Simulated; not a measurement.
## Density-of-states calculation, with input and output: MgO

MgO (Fm-3m, 10 atoms in the cell), computed with DFT PBE, scalar-relativistic, plane waves, PAW, no spin polarisation.

The structure was made by a generator; it need not be a known phase. It belongs to a series of runs on one base structure; here: atoms packed at random at 1.08 times the crystal's volume, relaxed.

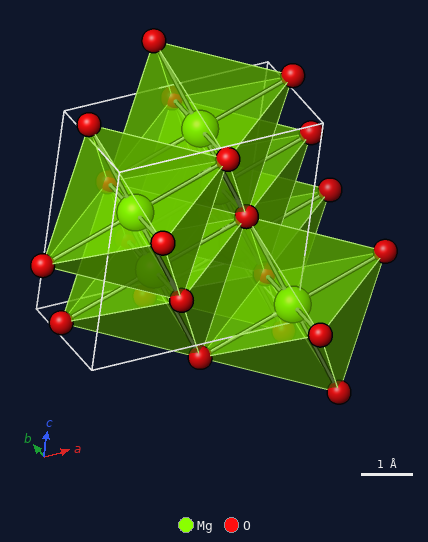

Fig. 1: The structure (polyhedral view of the cell of the calculation, seen slightly off an axis; polyhedra are completed across the faces of the cell).

**Input**
```yaml
crystal:
  lattice:
    - [5.117532, 0.923631, -0.314603]
    - [0.982134, 4.02607, -0.959542]
    - [-0.401601, -0.931262, 5.110065]
  atoms:
    - { symbol: Mg, position: [0.5770475008, 0.6108272726, 0.8881338934] }
    - { symbol: Mg, position: [0.9770518579, 0.0108131013, 0.0881104332] }
    - { symbol: Mg, position: [0.3770464204, 0.4108121268, 0.2881333414] }
    - { symbol: Mg, position: [0.7770637355, 0.8108206585, 0.4881186323] }
    - { symbol: Mg, position: [0.177066276, 0.2107957925, 0.6881243294] }
    - { symbol: O, position: [0.7770279648, 0.3108031646, 0.4880999316] }
    - { symbol: O, position: [0.3770139429, 0.9108299882, 0.2880866272] }
    - { symbol: O, position: [0.9770094865, 0.51082448, 0.0880995413] }
    - { symbol: O, position: [0.1770286144, 0.7108462702, 0.6881284716] }
    - { symbol: O, position: [0.5770437316, 0.110795854, 0.8880977417] }
basis:
  ecutwfc: 420
kpoints:
  mp_grid: { grid: [4, 5, 4] }
hamiltonian:
  xc: pbe
scf:
  occupations: { method: gaussian, width: 0.02 }
  n_extra_bands: 8
output:
  forces: true
  stress: true
  eigenvalues: true
  populations: true
  dos:
    method: { smearing: { sigma: 0.1, scheme: gaussian } }
    projected: true
    de: 0.02
  write_density: true
  write_potential: true
  elf: true
  volumetric_format: npy
```

Launch command:
```bash
dft run input.yaml --threads 2 --pin off --max-ram 5120MiB --backend cpu --events-out ev --progress --plain --runs-dir out
```

**Log**
```
scf.n_extra_bands = 8 over 40 filled bands (N_el = 80.0): the run solves 48 bands
Engine: dft, x86_64-unknown-linux-gnu
Pseudopotentials: kind: paw
Pseudopotential: Mg, paw, valence charge 10, recommended cutoff 420 eV (normal), Mg.paw
Pseudopotential: O, paw, valence charge 6, recommended cutoff 420 eV (normal), O.paw
Functional definition: PBE
  parameter kappa = 0.804
  parameter beta = 0.06672455060314922
  exchange = pbe_x(kappa = kappa, mu = beta*pi^2/3)
  correlation = pbe_c(beta = beta)
Crystal: 10 atoms, lattice volume = 96.212 Å³
Basis set: ecut = 420 eV, 1871 PW (Γ), exchange–correlation on 72×60×72 points (8 copies of the dense FFT grid, shifted against one another)
Bands: 48, of which v1, the nominal top of the filled ones, is band 40 counted from 1 (39 counted from 0)
Symmetry: 1 space group operations
Space group: P1 (ITA 1), of the structure as read, at distance tolerance 4.6e-5 Å
k-points: 42 of 80 (time reversal used)
Non-local potential: Mg, projectors of the file, l = 0: 3, l = 1: 2, l = 2: 1
Non-local potential: O, projectors of the file, l = 0: 2, l = 1: 2, l = 2: 1
PAW form: soft (Blöchl's): semilocal exchange-correlation on the pseudo side does not see the compensation charge
PAW one-centre angular grid: Mg, 110 points (default); XC on 64 Gauss nodes
PAW one-centre angular grid: O, 110 points (default); XC on 64 Gauss nodes
Initial density: superposition of atomic densities (neutral atoms: chi_scale 0, normalization atom), corrected by the library's trained network
Initial wavefunctions: pseudopotential atomic-orbital guess
Functional: x = pbe(κ = 0.804, μ = 0.2195149727645171), c = pbe(β = 0.06672455060314922)
SCF iter   1: F=—  HF=-12470.694540 eV  |F-HF|=—  |Δ(HF+E_count)|=         —  Δρ=5.29e-4  dr2=4.89e-5  ethr=1.77e-3  ⟨swp⟩=6.6  Hψ=8215  notcnv=0  defer=1
preconditioner: auto → Resta (q_TF=auto, 2.646 Å⁻¹)  ε∞=3.5  [insulator: Δε(μ)=4.462 eV  Ē_g=15.179 eV  σ=0.020 eV  W_gap=1.00  n_scr=36 (ndim 8)  ℏωp=23.9 eV  f_vac=0.000  D(μ)=0.00/eV (n_scr^D=0)  ε∞_Penn≈3.5]
SCF iter   2: F=—  HF=-12470.694433 eV  |F-HF|=—  |Δ(HF+E_count)|=   1.07e-4  Δρ=2.67e-4  dr2=1.09e-5  ethr=6.11e-8  ⟨swp⟩=2.9  Hψ=4524  notcnv=0  defer=35
SCF iter   3: F=—  HF=-12470.694617 eV  |F-HF|=—  |Δ(HF+E_count)|=   1.84e-4  Δρ=1.12e-4  dr2=2.84e-6  ethr=1.36e-8  ⟨swp⟩=2.0  Hψ=2739  notcnv=0  defer=35
iter 4 did not close the SCF: its close was put off for the readings that it lacked (scf_convergence_deferred on its scf_iter line)
SCF iter   4: F=-12470.694650 eV  HF=-12470.694650 eV  |F-HF|=4.35e-8  |Δ(HF+E_count)|=   3.29e-5  Δρ=1.20e-5  dr2=8.92e-8  ethr=3.55e-9  ⟨swp⟩=2.0  Hψ=2739  notcnv=0  defer=35
iter 5 did not close the SCF: its close was put off for the readings that it lacked (scf_convergence_deferred on its scf_iter line)
SCF iter   5: F=-12470.694651 eV  HF=-12470.694650 eV  |F-HF|=5.83e-8  |Δ(HF+E_count)|=   1.57e-9  Δρ=5.02e-6  dr2=8.90e-9  ethr=1.11e-10  ⟨swp⟩=2.2  Hψ=3471  notcnv=0  defer=35
SCF iter   6: F=-12470.694651 eV  HF=-12470.694651 eV  |F-HF|=8.51e-10  |Δ(HF+E_count)|=   5.97e-8  Δρ=1.37e-6  dr2=1.37e-9  ethr=1.11e-11  ⟨swp⟩=8.8  Hψ=11467  notcnv=0
SCF 1 converged in 6 iterations: F = -12470.694651 eV  dr2 = 1.37e-9
  greatest PAW one-centre occupation: 1.000 electrons in one spin orbital (limit 2), on the Mg atom at site 1 (counted from 0), in its partial waves of l = 0
SCF converged after 6 iterations
Free energy (F): -12470.694651 eV
Harris-Foulkes:  -12470.694651 eV  (|F-HF|=8.51e-10)
Internal energy: -12470.694651 eV  (E = F + TS)
E sigma→0 (E₀):  -12470.694651 eV
Fermi energy:    10.004688 eV
--- Per-component energies (eV) ---
  E_band       = -1493.264640
  E_kinetic    = 1275.022436
  E_local      = -8104.878253  (includes V_loc(G=0)·N_el)
  E_nonlocal   = 713.777312
  E_hartree    = 2804.843477
  E_xc         = -525.115132
  E_vxc        = -672.832687  (∫ρ·V_xc dr)
  E_paw        = -2250.720514  (= ΣΔE_a)
  E_vpaw       = -314.053747  (= ΣTr[D̂ρ^β])
  E_aug_tail   = 0.012357  (compensation charges beyond the density's cutoff)
  E_ewald      = -6383.636333
  E_smearing   = -0.000000  (= −TS)
  E_closure    = -0.000000  (closes the sum)
  Σ components = -12470.694651   (vs F -12470.694651, Δ=0.00e0)
--- Forces (eV/Å), atoms counted from 1 ---
  atom   1  Mg    -0.00011960    -0.00041802    -0.00084430
  atom   2  Mg    -0.00093517     0.00007486     0.00009062
  atom   3  Mg    -0.00013545     0.00037819    -0.00102543
  atom   4  Mg    -0.00114090    -0.00043884    -0.00020229
  atom   5  Mg    -0.00099354     0.00080306    -0.00054496
  atom   6  O      0.00066620     0.00069718     0.00037242
  atom   7  O      0.00081217    -0.00055025     0.00169944
  atom   8  O      0.00160658    -0.00011725     0.00084471
  atom   9  O      0.00057573    -0.00123047    -0.00075769
  atom  10  O     -0.00033644     0.00080212     0.00036701
  max |Σ_I F_I| component: 5.82e-7 eV/Å
--- Stress (GPa, compression-positive) ---
        0.005219       0.004342      -0.002103
        0.004341       0.001376      -0.000410
       -0.002102      -0.000408       0.005212
  P = ⅓ Tr σ = 0.0039 GPa (0.039 kbar)
--- Band table (eV; the first three rows and the last of 42) ---
  k-point 0: bands = ["-64.6282", "-64.6192", "-64.6190", "-64.6188", "-64.6185", "-31.4068", "-31.4068", "-31.4065", "-31.4064", "-31.3893", "-31.3891", "-31.3888", "-31.3886", "-31.3737", "-31.3737", "-31.3734", "-31.3734", "-31.3527", "-31.3527", "-31.3527", "-9.3311", "-7.9070", "-7.9068", "-7.9067", "-7.9065", "4.4028", "4.4029", "4.4031", "4.4032", "5.4909", "5.4910", "5.4911", "5.4913", "6.4435", "6.4436", "6.4437", "6.4438", "7.7740", "7.7742", "7.7743", "12.2351", "18.5659", "18.5660", "18.5661", "18.5662", "18.7757", "18.7762", "18.7764"]
  k-point 1: bands = ["-64.6270", "-64.6210", "-64.6190", "-64.6185", "-64.6181", "-31.4131", "-31.4041", "-31.4036", "-31.3980", "-31.3979", "-31.3968", "-31.3814", "-31.3801", "-31.3780", "-31.3765", "-31.3681", "-31.3645", "-31.3629", "-31.3558", "-31.3539", "-9.1615", "-8.2328", "-7.9003", "-7.8887", "-7.8185", "4.0547", "4.4645", "4.5842", "4.9319", "4.9319", "4.9398", "6.0617", "6.1529", "6.2678", "6.3729", "6.8001", "6.8604", "6.9642", "7.5817", "7.6661", "13.2255", "16.9043", "17.5022", "17.9801", "17.9819", "18.8213", "19.2337", "19.2339"]
  k-point 2: bands = ["-64.6243", "-64.6240", "-64.6187", "-64.6186", "-64.6181", "-31.4177", "-31.4008", "-31.4006", "-31.3995", "-31.3993", "-31.3858", "-31.3855", "-31.3784", "-31.3784", "-31.3725", "-31.3723", "-31.3645", "-31.3642", "-31.3579", "-31.3575", "-8.7275", "-8.7273", "-7.8772", "-7.8567", "-7.8564", "3.8403", "4.7326", "4.7327", "4.8515", "4.8519", "5.4022", "5.4023", "6.4741", "6.4744", "6.5618", "6.5620", "7.0386", "7.0389", "7.3805", "7.3806", "15.0448", "15.0452", "16.8811", "17.4488", "18.2409", "18.2410", "19.6966", "19.6970"]
  k-point 41: bands = ["-64.6237", "-64.6208", "-64.6206", "-64.6201", "-64.6185", "-31.4235", "-31.4180", "-31.4072", "-31.4030", "-31.3967", "-31.3937", "-31.3833", "-31.3733", "-31.3696", "-31.3656", "-31.3632", "-31.3629", "-31.3624", "-31.3615", "-31.3583", "-8.6444", "-8.1282", "-8.1019", "-8.0843", "-7.8529", "3.5612", "3.8273", "4.3419", "4.6273", "4.9926", "5.0133", "5.7707", "6.5118", "6.5451", "6.7593", "7.0104", "7.0606", "7.0639", "7.1693", "7.3190", "15.1488", "16.0725", "16.3471", "17.3178", "18.2751", "19.2480", "19.5748", "19.6678"]
--- Löwdin populations: 10 sites ---
  site symbol       q [e]
     0     Mg      8.4690
     1     Mg      8.4690
     2     Mg      8.4690
     3     Mg      8.4690
     4     Mg      8.4690
     5      O      7.3841
     6      O      7.3841
     7      O      7.3841
     8      O      7.3841
     9      O      7.3841
  spilling = 0.009184 (of n_electrons = 80.000000)
```

**File populations.tsv**
```
# site	symbol	l	j	q
# orbitals = lowdin
# n_electrons = 80.000000
# spilling = 0.009184
0	Mg	0_2S	-	1.995975
0	Mg	0_3S	-	0.473209
0	Mg	1_2P	-	5.999798
1	Mg	0_2S	-	1.995975
1	Mg	0_3S	-	0.473205
1	Mg	1_2P	-	5.999798
2	Mg	0_2S	-	1.995975
2	Mg	0_3S	-	0.473226
2	Mg	1_2P	-	5.999798
3	Mg	0_2S	-	1.995975
3	Mg	0_3S	-	0.473219
3	Mg	1_2P	-	5.999798
4	Mg	0_2S	-	1.995975
4	Mg	0_3S	-	0.473220
4	Mg	1_2P	-	5.999798
5	O	0_2S	-	1.854120
5	O	1_2P	-	5.529943
6	O	0_2S	-	1.854116
6	O	1_2P	-	5.529956
7	O	0_2S	-	1.854115
7	O	1_2P	-	5.529962
8	O	0_2S	-	1.854113
8	O	1_2P	-	5.529968
9	O	0_2S	-	1.854116
9	O	1_2P	-	5.529955
```

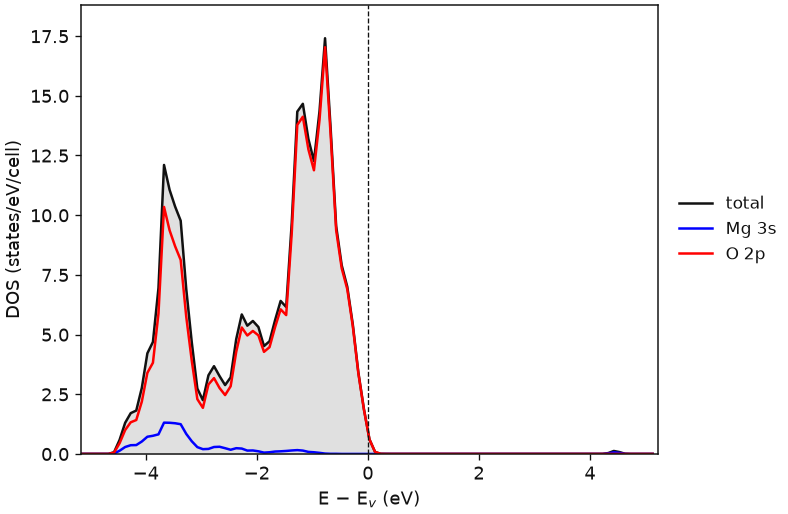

Fig. 2: Density of states (projected on Löwdin-orthogonalised atomic shells), with energies from the valence-band top. There is a gap of 4.46 eV on the k-point mesh.

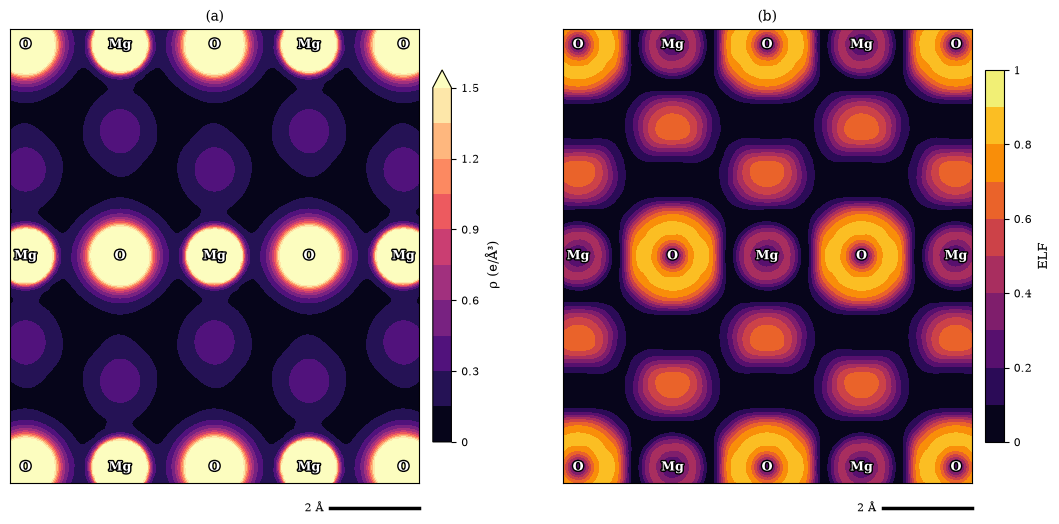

Fig. 3: (a) valence electron density; (b) electron localisation function on the (100) plane of the calculation cell. Atoms in the plane: Mg and O. Mg–O (2.13 Å): ρ is about 0.32 e/Å³ halfway; the ELF is about 0.35 at the midpoint. Away from the nuclei the density in this plane falls to 0.08 e/Å³ at its lowest. The plotted fields are those of the smooth pseudo-waves, so they aren't physical inside the PAW spheres.

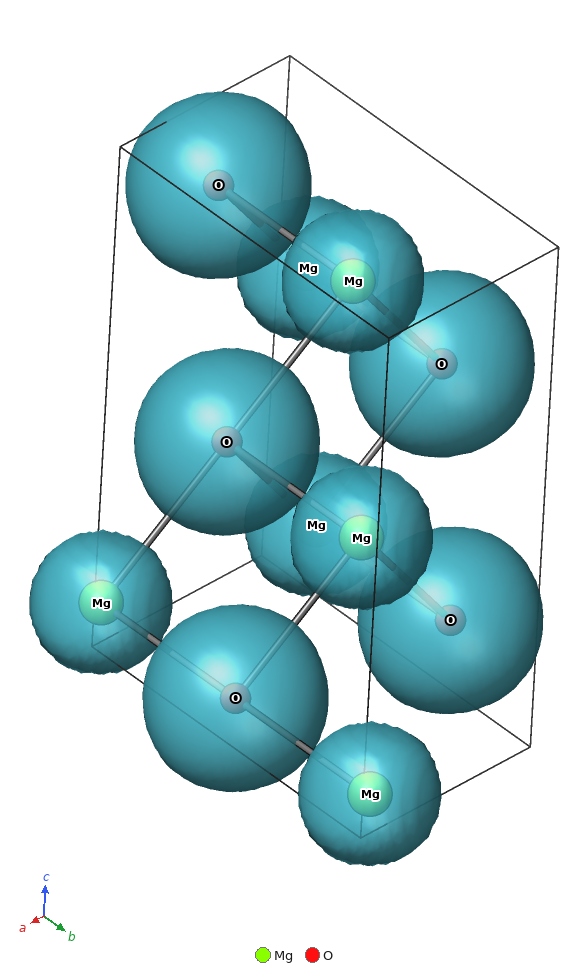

Fig. 4: Isosurface of the valence electron density at 0.4 e/Å³ (cyan), seen slightly off an axis. Sticks mark near contacts. The outline is the calculation cell. At this value the density breaks into separate islands; it holds about 85 % of the electrons treated as valence (semicore included). It is pinched off along the Mg–O (2.13 Å) contacts. On the grid the lowest density along these lines, outside the cores, is 0.27 e/Å³ (Mg–O, 2.13 Å).

**Key numbers**

| quantity | value |
| --- | --- |
| outcome | converged |
| space group (tolerance 0.01 Å) | Fm-3m (225) |
| electrons treated | 80 |
| free energy | −12470.6947 eV |
| Fermi energy | 10.005 eV |
| gap on the k-point mesh | 4.46 eV |
| pressure | 0.00 GPa |
| largest force (length of the vector) | 0.002 eV/Å |
| hardware | 2 threads of Intel Xeon @ 2.50GHz (Skylake/Cascade Lake), 189 GiB of memory available, shared host |
| wall time | 23 s (CPU time 36 s) |
| peak memory | 0.42 GiB |
